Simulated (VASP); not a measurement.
Consider Co (slab).

```xyz
3
Lattice="2.4569 0.0000 0.0000 -1.2284 2.1277 0.0000 0.0000 0.0000 20.8455" Properties=species:S:1:pos:R:3 pbc="T T T"
Co    0.0000    1.4185    6.9999
Co    1.2284    0.7092    8.9106
Co    0.0000    1.4185   10.8501
```

Spin-polarised.

All numbers below come from Kohn-Sham DFT of a periodic cell, PBEsol with D4, VASP PAW PBE potentials, recommended in VASP.

### Predict the valence pseudo-density and spin density between the atoms.

Co–Co (2.46 Å): ρ is about 0.35 e/Å³ halfway.
The largest spin moments sit on Co: +1.7 μB (×3) in one cell of 3 atoms: parallel main moments (a ferromagnetic arrangement) in this solution. The cell of the calculation (3 atoms) carries 5.1 μB of net spin moment.

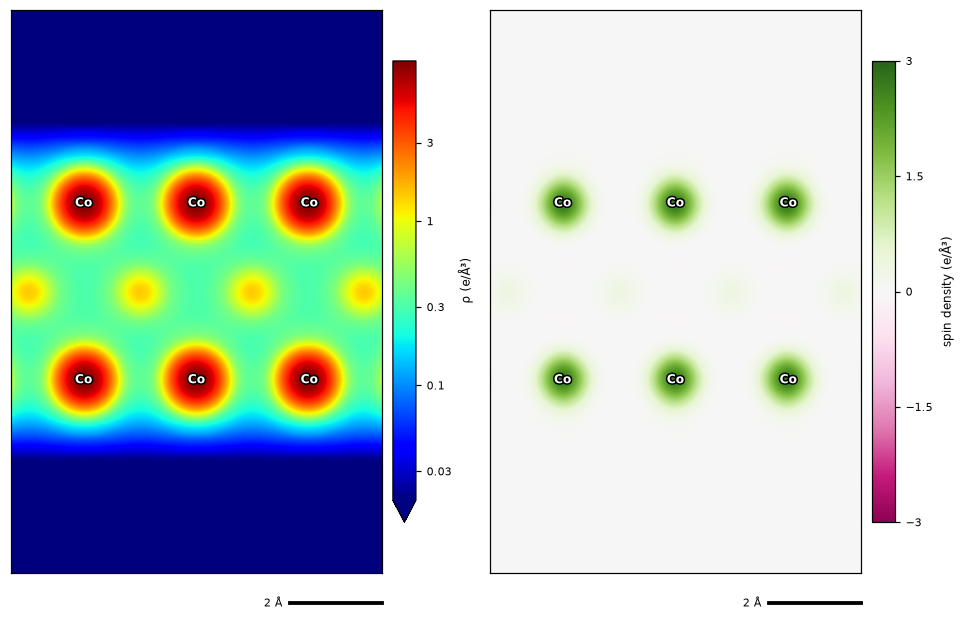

Computed valence pseudo-density and spin density on the (100) plane of the calculation cell, a cut from vacuum to vacuum, in this order. Atoms just off the plane (Co, 0.7 Å away) can leave unmarked features too.

Core electrons are frozen (PAW), and the valence fields are smoothed inside the atomic spheres.

Time and hardware: the PBEsol+D4 single point behind this (3 atoms in its input) needed 4.1 min (wall time) on one MPI rank of Intel Xeon Platinum 8259CL (Skylake/Cascade Lake). Launch command: `mpirun -np 1 vasp_std > vasp.out`. The host was shared with other jobs.
